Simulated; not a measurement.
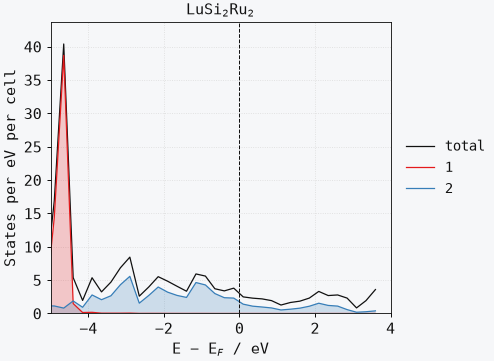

Density of states. Energies are counted from the Fermi level. The partial curves are projected on Löwdin-orthogonalised atomic shells.

The material is LuSi₂Ru₂, space group P1, 5 atoms in the cell, a cell with substituted atoms; a = 4.04 Å, b = 4.02 Å, c = 5.71 Å, α = 68.07°, β = 69.89°, γ = 89.80°.

Level of theory: DFT with PBE, PAW plane waves, no spin polarisation, 5×5×4 k mesh, 420 eV cutoff, Fermi-Dirac smearing of 0.1 eV.

Assign each number in the legend. The candidates: Lu 4f, Ru 4d.

1 is Lu 4f; 2 is Ru 4d.

What is the density of states at the Fermi level?

It is a metal. The density of states at the Fermi level is about 3.1 per eV and cell (mean within 0.25 eV), or 0.63 per atom.

The structure was built from a prototype or by substitution, so it need not be a known phase. The atoms aren't at rest in this cell (largest force 1.5 eV/Å), so the relaxed material can differ. Spin-orbit coupling is left out, which matters for Lu.

The run behind this (5 atoms in its input) took 37 s of wall time on 2 threads (processor not recorded). The program was a development build.
